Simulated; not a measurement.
# MgSiO3 (cubic perovskite type): independent-particle optics, part 2 of 2

Aim: the dielectric function of MgSiO3 (cubic perovskite type) in the independent-particle picture, and how it depends on the functional and on the gap. The runs, in order: HSE06 for the gap; optics with PBE on 6×6×6; optics with r2SCAN on 6×6×6; optics with PBE and scissors to the HSE06 gap on 6×6×6.

Plane waves, PAW; no local fields, no excitons.

## 4. Optics, r2SCAN

input.yaml

```yaml
crystal:
  lattice:
    - [3.4956362521, 0.0, 0.0]
    - [0.0, 3.4956362521, 0.0]
    - [0.0, 0.0, 3.4956362521]
  atoms:
    - { symbol: Mg, position: [0.0, 0.0, 0.0] }
    - { symbol: Si, position: [0.5, 0.5, 0.5] }
    - { symbol: O, position: [0.5, 0.5, 0.0] }
    - { symbol: O, position: [0.5, 0.0, 0.5] }
    - { symbol: O, position: [0.0, 0.5, 0.5] }
kpoints:
  mp_grid: { grid: [6, 6, 6] }
hamiltonian:
  xc: r2scan
scf:
  occupations: { method: fixed }
output:
  optics:
    e_range: [0, 15]
    de: 0.05
    sigma: 0.1
    bands: { spectra_wanted_up_to: 15 }
  write_density: true
  write_potential: true
  elf: true
  volumetric_format: npy
```

Command:

```bash
$ dft run input.yaml --threads 2 --pin off --max-ram 18432MiB --backend cpu --events-out ev --progress --plain --runs-dir out
```

The log of the run:

```text
Engine: dft, x86_64-unknown-linux-gnu
Pseudopotentials: kind: paw
Pseudopotential: Mg, paw, valence charge 10, recommended cutoff 500 eV (meta_gga), Mg.paw
Pseudopotential: Si, paw, valence charge 4, recommended cutoff 500 eV (meta_gga), Si.paw
Pseudopotential: O, paw, valence charge 6, recommended cutoff 500 eV (meta_gga), O.paw
Functional definition: r2SCAN
  parameter k0 = 0.174
  parameter k1 = 0.065
  parameter a1 = 4.9479
  exchange = r2scan_x(k0 = k0, k1 = k1, a1 = a1)
  correlation = r2scan_c
Crystal: 5 atoms, lattice volume = 42.715 Å³
Basis set: ecut = 500 eV, 1045 PW (Γ), exchange–correlation on 108×108×108 points (64 copies of the dense FFT grid, shifted against one another)
Bands: 21, of which v1, the nominal top of the filled ones, is band 16 counted from 1 (15 counted from 0)
Symmetry: 48 space group operations
Space group: Pm-3m (ITA 221), of the structure as read, at distance tolerance 3.5e-5 Å
k-points: 20 of 216
Non-local potential: Mg, projectors of the file, l = 0: 3, l = 1: 2, l = 2: 1
Non-local potential: Si, projectors of the file, l = 0: 2, l = 1: 2, l = 2: 2
Non-local potential: O, projectors of the file, l = 0: 2, l = 1: 2, l = 2: 1
PAW form: soft (Blöchl's): semilocal exchange-correlation on the pseudo side does not see the compensation charge
PAW frozen core: Mg, regenerated for the run's functional (the file was generated under x = pbe(κ = 0.804, μ = 0.2195149727645171), c = pbe(β = 0.06672455060314922))
PAW frozen core: Si, regenerated for the run's functional (the file was generated under x = pbe(κ = 0.804, μ = 0.2195149727645171), c = pbe(β = 0.06672455060314922))
PAW frozen core: O, regenerated for the run's functional (the file was generated under x = pbe(κ = 0.804, μ = 0.2195149727645171), c = pbe(β = 0.06672455060314922))
PAW one-centre angular grid: Mg, 302 points (default); XC on 224 Gauss nodes
PAW one-centre angular grid: Si, 302 points (default); XC on 160 Gauss nodes
PAW one-centre angular grid: O, 302 points (default); XC on 160 Gauss nodes
Initial density: superposition of atomic densities (neutral atoms: chi_scale 0, normalization atom), corrected by the library's trained network
Initial wavefunctions: pseudopotential atomic-orbital guess
Functional: x = r2scan, c = r2scan; τ floored in thin density (d = 2e-4 eV/Å³)
SCF iter   1: F=—  HF=-4276.202083 eV  |F-HF|=—  |Δ(HF+E_count)|=         —  Δρ=1.36e-2  dr2=7.29e-2  dr2_τ=3.67e-1  ethr=1.77e-3  ⟨swp⟩=4.7  Hψ=1906  notcnv=0  defer=54
preconditioner: auto → Resta (q_TF=auto, 2.600 Å⁻¹)  ε∞=3.3  [insulator: Δε(μ)=3.771 eV  Ē_g=18.497 eV  n_scr=18 (ndim 8)  ℏωp=27.8 eV  f_vac=0.000  ε∞_Penn≈3.3]
SCF iter   2: F=—  HF=-4276.445641 eV  |F-HF|=—  |Δ(HF+E_count)|=   2.44e-1  Δρ=7.22e-3  dr2=1.77e-2  dr2_τ=1.12e-3  ethr=2.28e-4  ⟨swp⟩=2.1  Hψ=871  notcnv=0  defer=52
SCF iter   3: F=—  HF=-4276.443442 eV  |F-HF|=—  |Δ(HF+E_count)|=   2.20e-3  Δρ=1.87e-3  dr2=7.52e-4  dr2_τ=9.62e-5  ethr=5.53e-5  ⟨swp⟩=2.0  Hψ=625  notcnv=0  defer=55
SCF iter   4: F=—  HF=-4276.443363 eV  |F-HF|=—  |Δ(HF+E_count)|=   7.89e-5  Δρ=4.62e-4  dr2=1.21e-4  dr2_τ=6.92e-6  ethr=2.35e-6  ⟨swp⟩=2.0  Hψ=625  notcnv=0  defer=55
SCF iter   5: F=—  HF=-4276.443331 eV  |F-HF|=—  |Δ(HF+E_count)|=   3.24e-5  Δρ=1.40e-4  dr2=6.58e-6  dr2_τ=5.51e-7  ethr=3.79e-7  ⟨swp⟩=2.0  Hψ=644  notcnv=0  defer=52
SCF iter   6: F=—  HF=-4276.443328 eV  |F-HF|=—  |Δ(HF+E_count)|=   2.78e-6  Δρ=3.75e-5  dr2=4.47e-7  dr2_τ=2.05e-8  ethr=2.05e-8  ⟨swp⟩=2.2  Hψ=624  notcnv=0  defer=20
SCF iter   7: F=—  HF=-4276.443328 eV  |F-HF|=—  |Δ(HF+E_count)|=   4.98e-7  Δρ=5.32e-6  dr2=7.12e-9  dr2_τ=5.28e-10  ethr=1.40e-9  ⟨swp⟩=2.0  Hψ=585  notcnv=0  defer=20
SCF iter   8: F=—  HF=-4276.443328 eV  |F-HF|=—  |Δ(HF+E_count)|=   5.13e-9  Δρ=6.17e-7  dr2=1.36e-10  dr2_τ=7.46e-12  ethr=2.23e-11  ⟨swp⟩=2.0  Hψ=662  notcnv=0  defer=20
SCF iter   9: F=-4276.443328 eV  HF=-4276.443328 eV  |F-HF|=1.82e-12  |Δ(HF+E_count)|=  1.36e-11  Δρ=9.55e-8  dr2=3.45e-12  dr2_τ=2.20e-13  ethr=1.00e-12  ⟨swp⟩=8.1  Hψ=1657  notcnv=0
SCF 1 converged in 9 iterations: F = -4276.443328 eV  dr2 = 3.45e-12
NSCF: frozen V_eff on 20 k-points
Optics k sum: 0 of 20 k-points
[...]
output.optics: what the bands over the 35 summed would add to eps1, eps2 and the energy-loss function is held between a lower and an upper bound (6 Lanczos steps). eps1, eps2 and their loss function (loss_summed_bands) are given on every row as the summed bands alone make them. Along an axis, on a row where the two bounds hold the loss function to about 1 % of the greater of itself and 0.5 % of |1/eps|, its cell (loss_completed) is given, with the completed eps1 and eps2 that it is formed of (a cell that is left empty reads nan in the table and null in the record). The two bounds hold it so along every axis on all 301 rows up to 15.000 eV. The run works to bound the rows up to 15.000 eV and no higher ones: a peak of the loss function over that energy may be left empty with no warning. To have the run work for it, set output.optics.bands.spectra_wanted_up_to to a higher energy. perfect_screening_sum, loss_f_sum_n_eff and, beside carriers, perfect_screening_limit are those of loss_summed_bands: over the bounded function the two sums would run over rows that are not all bounded, and lack what the bands left out lay past the top of the energy grid. Bounded is said of the bands left out alone, which are those that the basis at basis.ecutwfc holds: it says nothing of that cutoff, of the k-point mesh, of what the sum inside its cells errs by (eps2_relative_error), of the factors of all_electron_strengths, nor of how far the SCF is converged. The bands left out are taken at the k-points, and what their mean over the points' cells stands off that by is in neither bound: the run's estimate of it, which the test of a row counts in, is 0.02 % of |eps| at the most among the values given; where the mean stood off by over 0.5 % the points' spread read 0.1 to 3 times that
SCF converged after 9 iterations
Free energy (F): -4276.443328 eV
Harris-Foulkes:  -4276.443328 eV  (|F-HF|=1.82e-12)
Internal energy: -4276.443328 eV  (E = F + TS)
E sigma→0 (E₀):  -4276.443328 eV
Fermi energy:    9.934655 eV
--- Per-component energies (eV) ---
  E_band       = -294.541278
  E_kinetic    = 669.312577
  E_local      = -2207.779742  (includes V_loc(G=0)·N_el)
  E_nonlocal   = 258.424573
  E_hartree    = 769.275026
  E_xc         = -305.176103
  E_vxc        = -416.153521  (∫ρ·V_xc dr)
  E_paw        = -1299.605432  (= ΣΔE_a)
  E_vpaw       = -162.766548  (= ΣTr[D̂ρ^β])
  E_aug_tail   = 0.003436  (compensation charges beyond the density's cutoff)
  E_vtau       = 25.867955  (kinetic-family band-sum trace: ∫τ·v_τ [+ j·A + Jᵃ·Aᵃ] dr)
  E_ewald      = -2160.699198
  E_core_change = -0.198464  (= ΣΔE_core)
  E_smearing   = -0.000000  (= −TS)
  E_closure    = -0.000000  (closes the sum)
  Σ components = -4276.443328   (vs F -4276.443328, Δ=0.00e0)
--- Band table (eV; the first three rows and the last of 20) ---
  k-point 0: bands = ["-68.4041", "-33.5001", "-33.5001", "-33.5001", "-12.4986", "-8.3520", "-8.3520", "1.8069", "1.8069", "1.8069", "8.1425", "8.1425", "8.1425", "8.3764", "8.3764", "8.3764", "13.4807", "16.0934", "21.1807", "21.1807", "21.9282"]
  k-point 1: bands = ["-68.4041", "-33.5017", "-33.5000", "-33.5000", "-12.3094", "-8.6624", "-8.3335", "1.9497", "1.9497", "2.0569", "7.6434", "7.8251", "7.8251", "7.9193", "8.3116", "8.3116", "14.1693", "16.8725", "20.8774", "21.8517", "22.1978"]
  k-point 2: bands = ["-68.4040", "-33.5047", "-33.4997", "-33.4997", "-11.8081", "-9.3962", "-8.2956", "2.2835", "2.2835", "2.7327", "6.2178", "7.0520", "7.0520", "7.5065", "8.3193", "8.3193", "15.8500", "18.5694", "19.7534", "22.6740", "22.6740"]
  k-point 19: bands = ["-68.4035", "-33.5044", "-33.5044", "-33.5044", "-9.6042", "-9.6042", "-9.6042", "-2.1754", "3.5746", "3.5746", "3.5746", "6.5896", "6.5896", "9.9347", "9.9347", "9.9347", "14.9960", "20.3824", "20.3824", "20.3824", "23.4093"]
```

It took 12 s on 2 threads of AMD EPYC 7R13 (Zen 3), shared host; peak memory 0.81 GiB.

From the head of optics.tsv:

```
# eps_inf(xx yy zz) = 3.161272 3.161272 3.161272
# eps_inf_bands = all
# eps_inf_summed_bands(xx yy zz) = 3.053429 3.053429 3.053429
# eps_inf_completed(xx yy zz) = 3.161272 3.161272 3.161272
# eps2_relative_error = 0.0010
# eps_inf_relative_error = 0.0055
# f_sum_n_eff(xx yy zz) = 16.648761 16.648761 16.648761 of n_electrons = 32.000000
# n_bands = 35
# n_bands_set_by = photon_energy
# valid_up_to_ev = 24.014195
# least_direct_gap_ev = 5.061381e0 at k(fractional) = -0.500000 -0.500000 -0.500000, k_point = 19, channel = 0, bands = 15 16 (counted from 0)
```

The dielectric function from optics.tsv (isotropic), one row in 13 (narrow peaks fall between the rows):

```tsv
E (eV)	ε₂ xx	ε₁ xx
4.90	0.00	3.51
5.55	0.21	3.66
6.20	0.29	3.72
6.85	0.34	3.85
7.50	0.40	4.10
8.15	0.86	4.34
8.80	1.01	4.33
9.45	1.10	4.59
10.10	1.51	5.38
10.75	3.57	5.04
11.40	3.52	4.04
12.05	4.55	3.72
12.70	3.79	2.28
13.35	2.90	2.63
14.00	4.53	4.56
14.65	5.69	2.10
```

The columns hold the bands summed alone, whose ε₁ at zero energy is 3.05, below the completed ε∞ of 3.16.

Tallest peaks of ε₂: 4.6 at 12.10 eV, 6.9 at 14.25 eV, 6.6 at 14.85 eV.

## 5. Optics, PBE + 1.71 eV scissors

The scissors of 1.711 eV comes from the difference of HSE06 and PBE direct gaps in separate runs.

input.yaml, as its differences from that of step 4:

```diff
@@ -14,3 +14,3 @@
 hamiltonian:
-  xc: r2scan
+  xc: pbe
 scf:
@@ -23,5 +23,2 @@
     bands: { spectra_wanted_up_to: 15 }
-  write_density: true
-  write_potential: true
-  elf: true
-  volumetric_format: npy
+    scissors: 1.711
```

Command:

```bash
$ dft run input.yaml --threads 2 --pin off --max-ram 18432MiB --backend cpu --events-out ev --progress --plain --runs-dir out
```

The log of the run:

```text
[... 10 set-up lines as earlier in the session ...]
Crystal: 5 atoms, lattice volume = 42.715 Å³
Basis set: ecut = 420 eV, 847 PW (Γ)
Bands: 21, of which v1, the nominal top of the filled ones, is band 16 counted from 1 (15 counted from 0)
[... 2 set-up lines as earlier in the session ...]
k-points: 20 of 216
[... 10 set-up lines as earlier in the session ...]
SCF iter   1: F=—  HF=-4266.154977 eV  |F-HF|=—  |Δ(HF+E_count)|=         —  Δρ=4.52e-3  dr2=7.58e-3  ethr=1.77e-3  ⟨swp⟩=4.5  Hψ=1866  notcnv=0  defer=53
preconditioner: auto → Resta (q_TF=auto, 2.600 Å⁻¹)  ε∞=3.7  [insulator: Δε(μ)=2.764 eV  Ē_g=17.061 eV  n_scr=18 (ndim 8)  ℏωp=27.8 eV  f_vac=0.000  ε∞_Penn≈3.7]
SCF iter   2: F=—  HF=-4266.152982 eV  |F-HF|=—  |Δ(HF+E_count)|=   2.00e-3  Δρ=1.33e-3  dr2=8.87e-4  ethr=2.37e-5  ⟨swp⟩=2.0  Hψ=744  notcnv=0  defer=55
SCF iter   3: F=—  HF=-4266.152860 eV  |F-HF|=—  |Δ(HF+E_count)|=   1.22e-4  Δρ=6.34e-4  dr2=2.80e-4  ethr=2.77e-6  ⟨swp⟩=2.0  Hψ=435  notcnv=0  defer=55
SCF iter   4: F=—  HF=-4266.152772 eV  |F-HF|=—  |Δ(HF+E_count)|=   8.80e-5  Δρ=1.14e-4  dr2=3.29e-6  ethr=8.74e-7  ⟨swp⟩=2.0  Hψ=605  notcnv=0  defer=53
SCF iter   5: F=—  HF=-4266.152769 eV  |F-HF|=—  |Δ(HF+E_count)|=   3.20e-6  Δρ=2.61e-5  dr2=1.13e-7  ethr=1.03e-8  ⟨swp⟩=2.2  Hψ=649  notcnv=0  defer=22
SCF iter   6: F=—  HF=-4266.152769 eV  |F-HF|=—  |Δ(HF+E_count)|=   5.78e-9  Δρ=3.95e-6  dr2=7.33e-9  ethr=3.53e-10  ⟨swp⟩=2.4  Hψ=600  notcnv=0  defer=22
SCF iter   7: F=—  HF=-4266.152769 eV  |F-HF|=—  |Δ(HF+E_count)|=   1.13e-9  Δρ=7.81e-7  dr2=1.48e-10  ethr=2.29e-11  ⟨swp⟩=2.8  Hψ=777  notcnv=0  defer=22
SCF iter   8: F=-4266.152769 eV  HF=-4266.152769 eV  |F-HF|=4.55e-12  |Δ(HF+E_count)|=  8.09e-11  Δρ=9.97e-8  dr2=2.99e-12  ethr=1.00e-12  ⟨swp⟩=8.2  Hψ=1715  notcnv=0
SCF 1 converged in 8 iterations: F = -4266.152769 eV  dr2 = 2.99e-12
NSCF: frozen V_eff on 20 k-points
Optics k sum: 0 of 20 k-points
[...]
output.optics: what the bands over the 33 summed would add to eps1, eps2 and the energy-loss function is held between a lower and an upper bound (6 Lanczos steps). eps1, eps2 and their loss function (loss_summed_bands) are given on every row as the summed bands alone make them. Along an axis, on a row where the two bounds hold the loss function to about 1 % of the greater of itself and 0.5 % of |1/eps|, its cell (loss_completed) is given, with the completed eps1 and eps2 that it is formed of (a cell that is left empty reads nan in the table and null in the record). The two bounds hold it so along every axis on all 301 rows up to 15.000 eV. The run works to bound the rows up to 15.000 eV and no higher ones: a peak of the loss function over that energy may be left empty with no warning. To have the run work for it, set output.optics.bands.spectra_wanted_up_to to a higher energy. perfect_screening_sum, loss_f_sum_n_eff and, beside carriers, perfect_screening_limit are those of loss_summed_bands: over the bounded function the two sums would run over rows that are not all bounded, and lack what the bands left out lay past the top of the energy grid. Bounded is said of the bands left out alone, which are those that the basis at basis.ecutwfc holds: it says nothing of that cutoff, of the k-point mesh, of what the sum inside its cells errs by (eps2_relative_error), of the factors of all_electron_strengths, nor of how far the SCF is converged. The bands left out are taken at the k-points, and what their mean over the points' cells stands off that by is in neither bound: the run's estimate of it, which the test of a row counts in, is 0.05 % of |eps| at the most among the values given; where the mean stood off by over 0.5 % the points' spread read 0.1 to 3 times that
SCF converged after 8 iterations
Free energy (F): -4266.152769 eV
Harris-Foulkes:  -4266.152769 eV  (|F-HF|=4.55e-12)
Internal energy: -4266.152769 eV  (E = F + TS)
E sigma→0 (E₀):  -4266.152769 eV
Fermi energy:    10.283089 eV
--- Per-component energies (eV) ---
  E_band       = -263.832766
  E_kinetic    = 666.222092
  E_local      = -2203.216258  (includes V_loc(G=0)·N_el)
  E_nonlocal   = 260.910322
  E_hartree    = 765.095139
  E_xc         = -311.464061
  E_vxc        = -375.031519  (∫ρ·V_xc dr)
  E_paw        = -1283.008259  (= ΣΔE_a)
  E_vpaw       = -142.915160  (= ΣTr[D̂ρ^β])
  E_aug_tail   = 0.007452  (compensation charges beyond the density's cutoff)
  E_ewald      = -2160.699198
  E_smearing   = -0.000000  (= −TS)
  E_closure    = 0.000000  (closes the sum)
  Σ components = -4266.152769   (vs F -4266.152769, Δ=0.00e0)
--- Band table (eV; the first three rows and the last of 20) ---
  k-point 0: bands = ["-65.2939", "-32.0450", "-32.0450", "-32.0450", "-11.1423", "-6.9529", "-6.9529", "2.2903", "2.2903", "2.2903", "8.5617", "8.5617", "8.5617", "8.7507", "8.7507", "8.7507", "12.9633", "15.4732", "20.6354", "20.6354", "21.2380"]
  k-point 1: bands = ["-65.2938", "-32.0466", "-32.0448", "-32.0448", "-10.9547", "-7.2727", "-6.9333", "2.4291", "2.4291", "2.5349", "7.9965", "8.2309", "8.2309", "8.3344", "8.6980", "8.6980", "13.6560", "16.2476", "20.3094", "21.2825", "21.4974"]
  k-point 2: bands = ["-65.2937", "-32.0498", "-32.0445", "-32.0445", "-10.4570", "-8.0223", "-6.8935", "2.7529", "2.7529", "3.1944", "6.5736", "7.4534", "7.4534", "7.9139", "8.7133", "8.7133", "15.3186", "17.8965", "19.1699", "21.9477", "21.9477"]
  k-point 19: bands = ["-65.2932", "-32.0496", "-32.0496", "-32.0496", "-8.2130", "-8.2130", "-8.2130", "-1.6852", "4.0262", "4.0262", "4.0262", "7.0162", "7.0162", "10.2831", "10.2831", "10.2831", "14.4097", "19.6724", "19.6724", "19.6724", "22.6281"]
```

It took 8 s on 2 threads of AMD EPYC 7R13 (Zen 3), shared host; peak memory 0.71 GiB.

From the head of optics.tsv:

```
# eps_inf(xx yy zz) = 3.171984 3.171984 3.171984
# eps_inf_bands = all
# eps_inf_summed_bands(xx yy zz) = 3.032662 3.032662 3.032662
# eps_inf_completed(xx yy zz) = 3.171984 3.171984 3.171984
# eps2_relative_error = 0.0012
# eps_inf_relative_error = 0.0061
# f_sum_n_eff(xx yy zz) = 15.032737 15.032737 15.032737 of n_electrons = 32.000000
# n_bands = 33
# n_bands_set_by = photon_energy
# valid_up_to_ev = 24.530951
# least_direct_gap_ev = 4.126600e0 at k(fractional) = -0.500000 -0.500000 -0.500000, k_point = 19, channel = 0, bands = 15 16 (counted from 0)
```

The dielectric function from optics.tsv (isotropic), one row in 5 (narrow peaks fall between the rows):

```tsv
E (eV)	ε₂ xx	ε₁ xx
5.75	0.00	3.63
6.00	0.11	3.79
6.25	0.23	3.78
6.50	0.28	3.79
6.75	0.31	3.80
7.00	0.33	3.84
7.25	0.35	3.88
7.50	0.37	3.95
7.75	0.39	4.03
8.00	0.41	4.13
8.25	0.44	4.28
8.50	0.60	4.53
8.75	0.86	4.56
9.00	1.03	4.51
9.25	1.10	4.49
9.50	1.15	4.51
9.75	1.20	4.58
10.00	1.24	4.68
10.25	1.28	4.85
10.50	1.38	5.14
10.75	1.65	5.54
11.00	2.21	6.06
11.25	3.64	5.83
11.50	3.81	5.01
11.75	4.05	4.73
12.00	4.02	4.07
12.25	3.79	4.08
12.50	4.20	4.38
12.75	5.01	3.65
13.00	4.54	2.99
13.25	4.61	2.42
13.50	3.67	2.50
13.75	3.98	2.42
14.00	3.21	2.70
14.25	3.05	3.56
14.50	4.55	4.50
14.75	6.05	4.65
15.00	6.88	1.83
```

The columns hold the bands summed alone, whose ε₁ at zero energy is 3.03, below the completed ε∞ of 3.17.

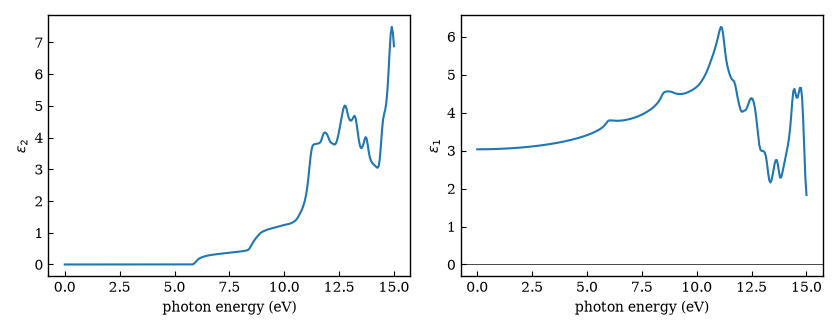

Imaginary (left) and real part (right) of the dielectric function.

Tallest peaks of ε₂: 5.0 at 12.75 eV, 4.7 at 13.20 eV, 7.5 at 14.90 eV.

## 6. Comparison

| level | mesh | least direct gap on the mesh (eV) | ε∞ | tallest peak of ε₂ | time |
| --- | --- | --- | --- | --- | --- |
| PBE | 6×6×6 | 4.13 | 3.47 | 7.5 at 13.20 eV | 8.4 s |
| r2SCAN | 6×6×6 | 5.06 | 3.16 | 6.9 at 14.25 eV (range ends at 15.0 eV) | 12 s |
| PBE + 1.71 eV scissors | 6×6×6 | 5.84 | 3.17 | 7.5 at 14.90 eV (range ends at 15.0 eV) | 8 s |

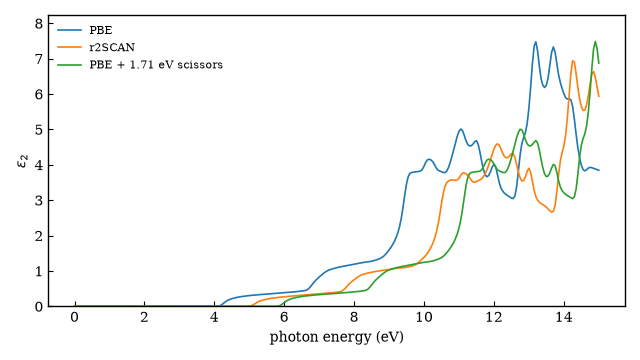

ε₂ by level.

## 7. Results

What follows sums up all 2 parts.

```
                                  quantity                                    value
                                   ε∞, PBE                                     3.47
                                ε∞, r2SCAN                                     3.16
                ε∞, PBE + 1.71 eV scissors                                     3.17
                   tallest peak of ε₂, PBE                          7.5 at 13.20 eV
                tallest peak of ε₂, r2SCAN  6.9 at 14.25 eV (range ends at 15.0 eV)
tallest peak of ε₂, PBE + 1.71 eV scissors  7.5 at 14.90 eV (range ends at 15.0 eV)
                          HSE06 direct gap                                  5.84 eV
```

In words: PBE + 1.71 eV scissors has the widest direct gap (5.84 eV) and PBE the narrowest (4.13 eV); ε∞ is 3.17 and 3.47. Local fields and excitons are left out: both change ε∞, and without excitons the onset lacks its lines.
